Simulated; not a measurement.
# Run report: TaO2, geometry relaxation (part 2 of 2)

Continued. System: TaO2 (P-3m1, 3 atoms in the cell). Method: DFT r2SCAN, scalar-relativistic, plane waves, PAW, spin-polarised; cutoff 500 eV, 6×6×4 k-mesh, Gaussian smearing of 0.1 eV, collinear spins. The structure was built on a prototype by a generator; it need not be a known phase.

Geometry of the input (Å; fractional positions):
```
2.8886  0.0000  0.0000
-1.4443  2.5016  0.0000
0.0000  0.0000  4.5895
Ta 0.0000  0.0000  0.0000
O  0.3333  0.6667  0.2483
O  0.6667  0.3333  0.7517
```

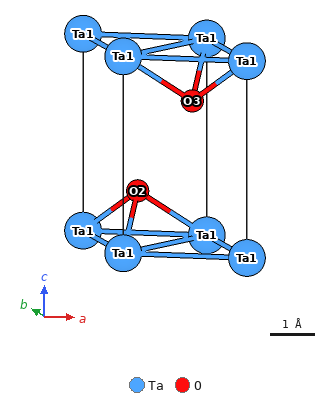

The geometry at step 1 of the log (ball-and-stick view of the cell of the calculation, seen slightly off an axis; atoms are numbered from 1 in the order of the input).

Log, continued:
```
SCF iter   1: F=—  HF=-11083.280829 eV  |F-HF|=—  |Δ(HF+E_count)|=         —  Δρ=6.56e-3 (↑5.99e-3 ↓6.56e-3)  dr2=8.77e-2  dr2_τ=1.18e-1  dr2_m=2.19e-3  M=0.515 μB ∫|m|=0.518 μB  β_m=1.00  ethr=3.70e-4  ⟨swp⟩=2.0  Hψ=5681  notcnv=0
preconditioner: auto → none  [insulator: Δε(μ)=0.182 eV  Ē_g=13.037 eV  σ=0.100 eV  W_gap=0.55  n_scr=8 (ndim 8)  ℏωp=25.3 eV  f_vac=0.098  D(μ)=1.28/eV (n_scr^D=8)  ε∞_Penn≈4.8]
SCF iter   2: F=—  HF=-11083.683503 eV  |F-HF|=—  |Δ(HF+E_count)|=   4.03e-1  Δρ=4.45e-3 (↑4.45e-3 ↓4.06e-3)  dr2=2.30e-2  dr2_τ=4.52e-4  dr2_m=2.18e-4  M=0.536 μB ∫|m|=0.539 μB  β_m=1.00  ethr=3.51e-4  ⟨swp⟩=2.0  Hψ=1440  notcnv=0  κ⁻¹=1.0e0(r=1)
SCF iter   3: F=—  HF=-11083.685097 eV  |F-HF|=—  |Δ(HF+E_count)|=   1.59e-3  Δρ=2.08e-3 (↑1.92e-3 ↓2.08e-3)  dr2=4.29e-3  dr2_τ=1.73e-4  dr2_m=4.92e-5  M=0.551 μB ∫|m|=0.554 μB  β_m=1.00  ethr=9.19e-5  ⟨swp⟩=2.1  Hψ=1134  notcnv=0  κ⁻¹=7.2e-2(r=2)
SCF iter   4: F=—  HF=-11083.689902 eV  |F-HF|=—  |Δ(HF+E_count)|=   4.81e-3  Δρ=1.16e-3 (↑1.11e-3 ↓1.16e-3)  dr2=7.43e-4  dr2_τ=2.58e-5  dr2_m=4.71e-6  M=0.560 μB ∫|m|=0.564 μB  β_m=1.00  ethr=1.71e-5  ⟨swp⟩=2.2  Hψ=1190  notcnv=0  κ⁻¹=5.7e-3(r=3)
SCF iter   5: F=—  HF=-11083.691879 eV  |F-HF|=—  |Δ(HF+E_count)|=   1.98e-3  Δρ=6.25e-4 (↑6.25e-4 ↓5.86e-4)  dr2=1.64e-4  dr2_τ=7.57e-6  dr2_m=2.22e-6  M=0.560 μB ∫|m|=0.564 μB  β_m=1.00  ethr=2.97e-6  ⟨swp⟩=2.5  Hψ=1357  notcnv=0  κ⁻¹=4.6e-4(r=4)
SCF iter   6: F=—  HF=-11083.692564 eV  |F-HF|=—  |Δ(HF+E_count)|=   6.85e-4  Δρ=2.70e-4 (↑2.70e-4 ↓2.19e-4)  dr2=1.35e-5  dr2_τ=1.74e-6  dr2_m=9.66e-6  M=0.551 μB ∫|m|=0.555 μB  β_m=1.00  ethr=6.56e-7  ⟨swp⟩=2.7  Hψ=1387  notcnv=0  κ⁻¹=6.4e-5(r=5)
SCF iter   7: F=—  HF=-11083.692687 eV  |F-HF|=—  |Δ(HF+E_count)|=   1.23e-4  Δρ=1.44e-4 (↑1.44e-4 ↓1.13e-4)  dr2=2.29e-6  dr2_τ=4.74e-7  dr2_m=4.15e-6  M=0.543 μB ∫|m|=0.546 μB  β_m=1.00  ethr=5.40e-8  ⟨swp⟩=2.0  Hψ=1422  notcnv=0  κ⁻¹=1.2e-5(r=6)
SCF iter   8: F=—  HF=-11083.692680 eV  |F-HF|=—  |Δ(HF+E_count)|=   6.61e-6  Δρ=3.73e-5 (↑3.70e-5 ↓3.73e-5)  dr2=3.26e-7  dr2_τ=4.83e-8  dr2_m=2.60e-7  M=0.536 μB ∫|m|=0.539 μB  β_m=1.00  ethr=9.15e-9  ⟨swp⟩=3.0  Hψ=1682  notcnv=0  κ⁻¹=9.9e-7(r=7)
SCF iter   9: F=—  HF=-11083.692674 eV  |F-HF|=—  |Δ(HF+E_count)|=   5.91e-6  Δρ=2.73e-5 (↑2.52e-5 ↓2.73e-5)  dr2=1.93e-7  dr2_τ=1.86e-8  dr2_m=1.04e-7  M=0.538 μB ∫|m|=0.541 μB  β_m=1.00  ethr=1.30e-9  ⟨swp⟩=2.0  Hψ=1435  notcnv=0  κ⁻¹=3.3e-7(r=8)
SCF iter  10: F=—  HF=-11083.692672 eV  |F-HF|=—  |Δ(HF+E_count)|=   2.64e-6  Δρ=1.59e-5 (↑1.31e-5 ↓1.59e-5)  dr2=5.56e-8  dr2_τ=5.37e-9  dr2_m=3.74e-8  M=0.541 μB ∫|m|=0.544 μB  β_m=1.00  ethr=7.72e-10  ⟨swp⟩=2.5  Hψ=1487  notcnv=0  κ⁻¹=1.1e-6(r=8)
SCF iter  11: F=—  HF=-11083.692672 eV  |F-HF|=—  |Δ(HF+E_count)|=   3.60e-7  Δρ=4.53e-6 (↑4.53e-6 ↓4.15e-6)  dr2=8.77e-9  dr2_τ=5.21e-10  dr2_m=1.86e-9  M=0.542 μB ∫|m|=0.545 μB  β_m=1.00  ethr=2.23e-10  ⟨swp⟩=3.0  Hψ=1670  notcnv=0  κ⁻¹=1.3e-6(r=8)
SCF iter  12: F=—  HF=-11083.692672 eV  |F-HF|=—  |Δ(HF+E_count)|=   1.20e-7  Δρ=2.73e-6 (↑2.73e-6 ↓2.25e-6)  dr2=7.37e-10  dr2_τ=2.72e-10  dr2_m=1.74e-9  M=0.542 μB ∫|m|=0.545 μB  β_m=1.00  ethr=3.51e-11  ⟨swp⟩=1.9  Hψ=2647  notcnv=0  κ⁻¹=1.6e-6(r=8)
SCF iter  13: F=—  HF=-11083.692672 eV  |F-HF|=—  |Δ(HF+E_count)|=   7.17e-9  Δρ=1.55e-6 (↑1.55e-6 ↓1.50e-6)  dr2=7.31e-11  dr2_τ=1.04e-10  dr2_m=7.37e-10  M=0.541 μB ∫|m|=0.545 μB  β_m=1.00  ethr=2.95e-12  ⟨swp⟩=2.3  Hψ=1628  notcnv=0  κ⁻¹=8.6e-7(r=8)
SCF iter  14: F=-11083.692672 eV  HF=-11083.692672 eV  |F-HF|=8.08e-10  |Δ(HF+E_count)|=   2.75e-9  Δρ=8.84e-7 (↑8.84e-7 ↓8.36e-7)  dr2=2.42e-11  dr2_τ=3.16e-11  dr2_m=2.38e-10  M=0.541 μB ∫|m|=0.545 μB  ethr=1.00e-12  ⟨swp⟩=2.0  Hψ=1612  notcnv=0
SCF 2 converged in 14 iterations: F = -11083.692672 eV  dr2 = 2.42e-11
[... from here on the iterations of each SCF are left out, up to the last one ...]
relax step   2: F+E_penalty+E_count = -11083.69267185 eV  Δ(F+E_penalty+E_count) = -3.494e-1 eV  max|allowed force component| = 1.138e-1 eV/Å  Δτ_max = 0.0527 Å  P = +2.816 GPa  Ω = 36.759 Å³  energy of the carried Pulay correction = -2.156e-3 eV  (14 SCF iters, dr2 threshold 3.00e-7 eV, accepted)
Crystal: 3 atoms, lattice volume = 38.254 Å³
Basis set: ecut = 500 eV, 977 PW (Γ), exchange–correlation on 96×96×144 points (64 copies of the dense FFT grid, shifted against one another)
preconditioner: auto → none  [insulator: Δε(μ)=0.119 eV  Ē_g=13.017 eV  σ=0.100 eV  W_gap=0.50  n_scr=8 (ndim 8)  ℏωp=24.8 eV  f_vac=0.124  D(μ)=1.33/eV (n_scr^D=8)  ε∞_Penn≈4.6]
SCF 3 converged in 12 iterations: F = -11083.709500 eV  dr2 = 9.98e-10
relax step   3: F+E_penalty+E_count = -11083.70950013 eV  Δ(F+E_penalty+E_count) = -1.683e-2 eV  max|allowed force component| = 9.515e-3 eV/Å  Δτ_max = 0.0424 Å  P = +0.941 GPa  Ω = 38.254 Å³  energy of the carried Pulay correction = -2.990e-3 eV  (12 SCF iters, dr2 threshold 3.00e-7 eV, accepted)
Crystal: 3 atoms, lattice volume = 38.837 Å³
preconditioner: auto → none  [metal: Δε(μ)=0.046 eV  Ē_g=13.025 eV  σ=0.100 eV  W_gap=0.25  n_scr=2 (ndim 8)  ℏωp=24.6 eV  f_vac=0.131  D(μ)=1.21/eV (n_scr^D=2)]
SCF 4 converged in 11 iterations: F = -11083.710867 eV  dr2 = 1.98e-10
relax step   4: F+E_penalty+E_count = -11083.71086705 eV  Δ(F+E_penalty+E_count) = -1.367e-3 eV  max|allowed force component| = 2.690e-2 eV/Å  Δτ_max = 0.0149 Å  P = +0.300 GPa  Ω = 38.837 Å³  energy of the carried Pulay correction = -3.306e-3 eV  (11 SCF iters, dr2 threshold 3.00e-7 eV, accepted)
Initial wavefunctions: pseudopotential atomic-orbital guess (no wavefunctions were taken with the density)
preconditioner: auto → none  [metal: Δε(μ)=0.044 eV  Ē_g=13.036 eV  σ=0.100 eV  W_gap=0.24  n_scr=2 (ndim 8)  ℏωp=24.6 eV  f_vac=0.128  D(μ)=1.17/eV (n_scr^D=2)]
SCF 5 converged in 6 iterations: F = -11083.713973 eV  dr2 = 9.16e-10
relax step   5: F+E_penalty+E_count = -11083.71397252 eV  Δ(F+E_penalty+E_count) = -3.105e-3 eV  max|allowed force component| = 2.715e-2 eV/Å  Δτ_max = 0.0000 Å  P = +0.340 GPa  Ω = 38.837 Å³  stress off target by 5.10e-1 GPa  SCF on the basis re-selected at this cell (its energy is not comparable with the rows above)  (6 SCF iters)
basis re-selected at this cell: Δ(F+E_penalty+E_count) = -3.105e-3 eV, ΔP = +0.040 GPa vs the last step (what re-selecting the basis moved, of the pressure what is left beyond the Pulay correction that the steps carried, after the strain that the cell walked since its last selection, with what the two solves' SCF thresholds leave and, on support functions, any second-order correction that the steps lacked; it is no measure of the basis error at this ecutwfc). This SCF's stress stands 5.10e-1 GPa from its target on what of the cell is left free (relax.cell.stress_tol is 5.00e-1 GPa) and its largest allowed force component is 2.72e-2 eV/Å (relax.f_tol is 5.00e-2 eV/Å): not within both, so this SCF does not close the relaxation
Crystal: 3 atoms, lattice volume = 38.982 Å³
Basis set: ecut = 500 eV, 989 PW (Γ), exchange–correlation on 96×96×144 points (64 copies of the dense FFT grid, shifted against one another)
preconditioner: auto → none  [metal: Δε(μ)=0.039 eV  Ē_g=13.023 eV  σ=0.100 eV  W_gap=0.21  n_scr=2 (ndim 8)  ℏωp=24.5 eV  f_vac=0.133  D(μ)=1.20/eV (n_scr^D=2)]
SCF 6 converged in 10 iterations: F = -11083.714162 eV  dr2 = 1.15e-10
relax step   6: F+E_penalty+E_count = -11083.71416226 eV  Δ(F+E_penalty+E_count) = -1.897e-4 eV  max|allowed force component| = 1.122e-2 eV/Å  Δτ_max = 0.0019 Å  P = +0.084 GPa  Ω = 38.982 Å³  energy of the carried Pulay correction = -7.318e-5 eV  (10 SCF iters, dr2 threshold 3.00e-7 eV, accepted)
iter 1 solved again at ethr=2.29e-8 eV; its pass at ethr=3.10e-3 eV (dr2=5.73e-6 eV) is discarded
SCF iter   1: F=—  HF=-11083.714204 eV  |F-HF|=—  |Δ(HF+E_count)|=         —  Δρ=2.42e-5 (↑2.42e-5 ↓2.40e-5)  dr2=2.59e-8  dr2_τ=1.07e-8  dr2_m=4.36e-10  M=0.600 μB ∫|m|=0.604 μB  β_m=1.00  ethr=2.29e-8  ⟨swp⟩=4.0  Hψ=7025  notcnv=0
preconditioner: auto → none  [metal: Δε(μ)=0.038 eV  Ē_g=13.026 eV  σ=0.100 eV  W_gap=0.21  n_scr=2 (ndim 8)  ℏωp=24.5 eV  f_vac=0.133  D(μ)=1.20/eV (n_scr^D=2)]
SCF iter   2: F=—  HF=-11083.714212 eV  |F-HF|=—  |Δ(HF+E_count)|=   8.53e-6  Δρ=1.70e-5 (↑1.69e-5 ↓1.70e-5)  dr2=1.51e-8  dr2_τ=6.82e-8  dr2_m=2.49e-10  M=0.600 μB ∫|m|=0.604 μB  β_m=1.00  ethr=1.04e-10  ⟨swp⟩=3.0  Hψ=1708  notcnv=0  κ⁻¹=1.0e0(r=1)
SCF iter   3: F=—  HF=-11083.714213 eV  |F-HF|=—  |Δ(HF+E_count)|=   5.80e-7  Δρ=1.44e-5 (↑1.43e-5 ↓1.44e-5)  dr2=9.14e-9  dr2_τ=4.90e-8  dr2_m=9.85e-11  M=0.600 μB ∫|m|=0.604 μB  β_m=1.00  ethr=6.05e-11  ⟨swp⟩=1.9  Hψ=936  notcnv=0  κ⁻¹=2.3e-2(r=2)
SCF iter   4: F=—  HF=-11083.714214 eV  |F-HF|=—  |Δ(HF+E_count)|=   1.39e-6  Δρ=3.97e-6 (↑3.95e-6 ↓3.97e-6)  dr2=8.59e-10  dr2_τ=3.72e-9  dr2_m=4.93e-12  M=0.600 μB ∫|m|=0.604 μB  β_m=1.00  ethr=3.66e-11  ⟨swp⟩=2.4  Hψ=1284  notcnv=0  κ⁻¹=4.3e-3(r=3)
SCF iter   5: F=-11083.714214 eV  HF=-11083.714214 eV  |F-HF|=8.15e-10  |Δ(HF+E_count)|=   1.17e-7  Δρ=4.63e-7 (↑4.23e-7 ↓4.63e-7)  dr2=1.45e-10  dr2_τ=2.70e-11  dr2_m=2.37e-12  M=0.600 μB ∫|m|=0.604 μB  ethr=3.44e-12  ⟨swp⟩=2.6  Hψ=3196  notcnv=0
SCF 7 converged in 5 iterations: F = -11083.714214 eV  dr2 = 1.45e-10
relax step   7: F+E_penalty+E_count = -11083.71421430 eV  Δ(F+E_penalty+E_count) = -5.204e-5 eV  max|allowed force component| = 1.121e-2 eV/Å  Δτ_max = 0.0000 Å  P = +0.083 GPa  Ω = 38.982 Å³  stress off target by 8.45e-2 GPa  SCF on the basis re-selected at this cell (its energy is not comparable with the rows above)  (5 SCF iters)
basis re-selected at this cell: Δ(F+E_penalty+E_count) = -5.204e-5 eV, ΔP = -0.001 GPa vs the last step (what re-selecting the basis moved, of the pressure what is left beyond the Pulay correction that the steps carried, after the strain that the cell walked since its last selection, with what the two solves' SCF thresholds leave and, on support functions, any second-order correction that the steps lacked; it is no measure of the basis error at this ecutwfc). This SCF's stress stands 8.45e-2 GPa from its target on what of the cell is left free (relax.cell.stress_tol is 5.00e-1 GPa) and its largest allowed force component is 1.12e-2 eV/Å (relax.f_tol is 5.00e-2 eV/Å): within both
SCF converged after 5 iterations
Stability not checked: this state was not tested for a lower state beside it, because the mixer in use, unlike msr1, does not test its closes by its own steps (another_mixer; see scf.mixing.algorithm and scf.lower_state_search)
Magnetization: 0.5995 μB (12.7998 up, 12.2002 down)
Absolute magnetization: 0.6039 μB (∫|ρ↑−ρ↓|, with the PAW one-centre terms)
Spin contamination: 0.0015 ħ² per cell (⟨S²⟩ above its minimum at these occupations)
Per-site moments (μB) at R_I (Å): [(0.2378555123280761, 0.8531442582625317), (0.03784180034174985, 0.8531442582625319), (0.03784180034174978, 0.8531442582625317)]
Free energy (F): -11083.714214 eV
Harris-Foulkes:  -11083.714214 eV  (|F-HF|=8.15e-10)
Internal energy: -11083.708198 eV  (E = F + TS)
E sigma→0 (E₀):  -11083.711206 eV
Entropy (-TS):   -0.006016 eV (-2.005 meV/atom)
Fermi energy:    11.991331 eV
--- Per-component energies (eV) ---
  E_band       = -238.932335
  E_kinetic    = 719.589481
  E_local      = -1816.038803  (includes V_loc(G=0)·N_el)
  E_nonlocal   = 108.890542
  E_hartree    = 675.385318
  E_xc         = -351.040401
  E_vxc        = -433.041143  (∫ρ·V_xc dr)
  E_paw        = -8742.759787  (= ΣΔE_a)
  E_vpaw       = -193.926321  (= ΣTr[D̂ρ^β])
  E_aug_tail   = 0.002303  (compensation charges beyond the density's cutoff)
  E_vtau       = 24.820968  (kinetic-family band-sum trace: ∫τ·v_τ [+ j·A + Jᵃ·Aᵃ] dr)
  E_ewald      = -1676.916687
  E_core_change = -0.820162  (= ΣΔE_core)
  E_smearing   = -0.006016  (= −TS)
  E_closure    = 0.000000  (closes the sum)
  Σ components = -11083.714214   (vs F -11083.714214, Δ=0.00e0)
--- Forces (eV/Å), atoms counted from 1 ---
  atom   1  Ta     0.00000000     0.00000000     0.00000000
  atom   2  O     -0.00000000    -0.00000000    -0.01121498
  atom   3  O      0.00000000     0.00000000     0.01121498
  max |Σ_I F_I| component: 4.63e-18 eV/Å
--- Stress (GPa, compression-positive) ---
        0.084473      -0.000000      -0.000000
       -0.000000       0.084473      -0.000000
       -0.000000      -0.000000       0.080268
  P = ⅓ Tr σ = 0.0831 GPa (0.831 kbar)
--- Band table (eV; the first three rows and the last of 48) ---
  k-point 0 ↑: bands = ["-60.1861", "-26.1769", "-25.8398", "-25.8398", "-10.8953", "-8.9114", "3.0508", "3.8208", "3.8208", "7.3067", "7.3067", "7.4488", "11.7614", "11.7614", "13.4995", "14.6375", "17.4191"]
  k-point 1 ↑: bands = ["-60.1861", "-26.1782", "-25.8398", "-25.8398", "-10.8358", "-8.9932", "3.3791", "3.8334", "3.8334", "6.8597", "7.2758", "7.2758", "11.7438", "11.7438", "13.5002", "15.3923", "17.4880"]
  k-point 2 ↑: bands = ["-60.1861", "-26.1793", "-25.8398", "-25.8398", "-10.7710", "-9.0799", "3.8248", "3.8462", "3.8462", "6.1882", "7.2450", "7.2450", "11.7264", "11.7264", "13.5016", "16.4973", "17.5577"]
  k-point 23 ↓: bands = ["-59.8850", "-26.1047", "-26.1047", "-25.5286", "-9.4497", "-9.4497", "4.2547", "4.2547", "4.7366", "6.1493", "6.1493", "6.4974", "13.2104", "13.8081", "13.8081", "18.1301", "18.1301"]
--- Relaxed structure (5 steps of the walk, 5 accepted, 2 SCFs on fresh bases) ---
  F+E_penalty+E_count = -11083.71421430 eV   max|allowed force component| = 1.121e-2 eV/Å   (the final SCF, on the basis selected at the relaxed cell)
  cell:  # Å, volume = 38.9822 Å³
    - [3.05472531998005, 1.015125071060027e-32, 4.020162016722938e-17]
    - [-1.527362659990025, 2.645469728686271, -2.0100810083614684e-17]
    - [6.387402539650706e-17, 2.920252334733267e-33, 4.82382930117894]
  atoms:
    - { symbol: Ta, position: [4.0566704004809366e-35, 1.200262673262268e-34, 1.0079311111798756e-18] }
    - { symbol: O, position: [0.33333333333333337, 0.6666666666666667, 0.2239576313745451] }
    - { symbol: O, position: [0.6666666666666667, 0.33333333333333337, 0.776042368625455] }
--- Löwdin populations: 3 sites ---
  site symbol       q [e]    m [muB]
     0     Ta     11.5235     0.5127
     1      O      6.6694     0.0379
     2      O      6.6694     0.0379
  spilling = 0.005505 (of n_electrons = 25.000000)
```

File populations.tsv:
```
# site	symbol	l	j	q_up	q_dn
# orbitals = lowdin
# n_electrons = 25.000000
# spilling = 0.005505
0	Ta	0_5S	-	0.983292	0.983007
0	Ta	0_6S	-	0.229786	0.218833
0	Ta	1_5P	-	2.994776	2.994522
0	Ta	2_5D	-	1.810229	1.309062
1	O	0_2S	-	0.878897	0.876818
1	O	1_2P	-	2.474782	2.438938
2	O	0_2S	-	0.878897	0.876818
2	O	1_2P	-	2.474782	2.438938
```

Trajectory as extended XYZ (Å, eV, eV/Å), 7 frames, from step=1 to step=7:
```
3
Lattice="2.8886 0.0000 0.0000 -1.4443 2.5016 0.0000 0.0000 0.0000 4.5895" Properties=species:S:1:pos:R:3:forces:R:3 step=1 energy=-11083.34324 pressure_GPa=27.07
Ta    0.0000    0.0000    0.0000    0.0000   0.0000   0.0000
O     0.0000    1.6677    1.1398    0.0000   0.0000   0.6134
O     1.4443    0.8339    3.4498    0.0000   0.0000  -0.6134
3
Lattice="3.0294 0.0000 0.0000 -1.5147 2.6235 0.0000 0.0000 0.0000 4.6252" Properties=species:S:1:pos:R:3:forces:R:3 step=2 energy=-11083.69267 pressure_GPa=2.82
Ta    0.0000    0.0000    0.0000    0.0000   0.0000   0.0000
O     0.0000    1.7490    1.0955    0.0000   0.0000  -0.1139
O     1.5147    0.8745    3.5296    0.0000   0.0000   0.1139
3
Lattice="3.0503 0.0000 0.0000 -1.5251 2.6416 0.0000 0.0000 0.0000 4.7476" Properties=species:S:1:pos:R:3:forces:R:3 step=3 energy=-11083.70950 pressure_GPa=0.94
Ta    0.0000    0.0000    0.0000    0.0000   0.0000   0.0000
O     0.0000    1.7611    1.0807    0.0000   0.0000   0.0095
O     1.5251    0.8805    3.6669    0.0000   0.0000  -0.0095
3
Lattice="3.0561 0.0000 0.0000 -1.5280 2.6466 0.0000 0.0000 0.0000 4.8016" Properties=species:S:1:pos:R:3:forces:R:3 step=4 energy=-11083.71087 pressure_GPa=0.30
Ta    0.0000    0.0000    0.0000    0.0000   0.0000   0.0000
O     0.0000    1.7644    1.0774    0.0000   0.0000   0.0269
O     1.5280    0.8822    3.7242    0.0000   0.0000  -0.0269
3
Lattice="3.0561 0.0000 0.0000 -1.5280 2.6466 0.0000 0.0000 0.0000 4.8016" Properties=species:S:1:pos:R:3:forces:R:3 step=5 energy=-11083.71397 pressure_GPa=0.34
Ta    0.0000    0.0000    0.0000    0.0000   0.0000   0.0000
O     0.0000    1.7644    1.0774    0.0000   0.0000   0.0272
O     1.5280    0.8822    3.7242    0.0000   0.0000  -0.0272
3
Lattice="3.0547 0.0000 0.0000 -1.5274 2.6455 0.0000 0.0000 0.0000 4.8238" Properties=species:S:1:pos:R:3:forces:R:3 step=6 energy=-11083.71416 pressure_GPa=0.08
Ta    0.0000    0.0000    0.0000    0.0000   0.0000   0.0000
O     0.0000    1.7636    1.0803    0.0000   0.0000  -0.0112
O     1.5274    0.8818    3.7435    0.0000   0.0000   0.0112
3
Lattice="3.0547 0.0000 0.0000 -1.5274 2.6455 0.0000 0.0000 0.0000 4.8238" Properties=species:S:1:pos:R:3:forces:R:3 step=7 energy=-11083.71421 pressure_GPa=0.08
Ta    0.0000    0.0000    0.0000    0.0000   0.0000   0.0000
O     0.0000    1.7636    1.0803    0.0000   0.0000  -0.0112
O     1.5274    0.8818    3.7435    0.0000   0.0000   0.0112
```

Results in brief:

- outcome: converged
- space group (tolerance 0.01 Å): P-3m1 (164)
- electrons treated: 25
- free energy: −11083.7142 eV
- Fermi energy: 11.991 eV
- gap on the k-point mesh: none (metallic)
- net moment of the cell: 0.60 μB
- integrated absolute moment: 0.60 μB
- pressure: 0.08 GPa
- final volume: 38.98 Å³
- largest force (length of the vector) at the end: 0.011 eV/Å
- final cell: a = 3.055 Å, b = 3.055 Å, c = 4.824 Å, α = 90.00°, β = 90.00°, γ = 120.00°
- hardware: 1 thread of Intel Xeon @ 2.50GHz (Skylake/Cascade Lake), 189 GiB of memory available, shared host
- wall time: 1.8 min
- peak memory: 0.47 GiB

The electronic state found may not be the lowest one. Spin–orbit coupling is left out, which matters for Ta.
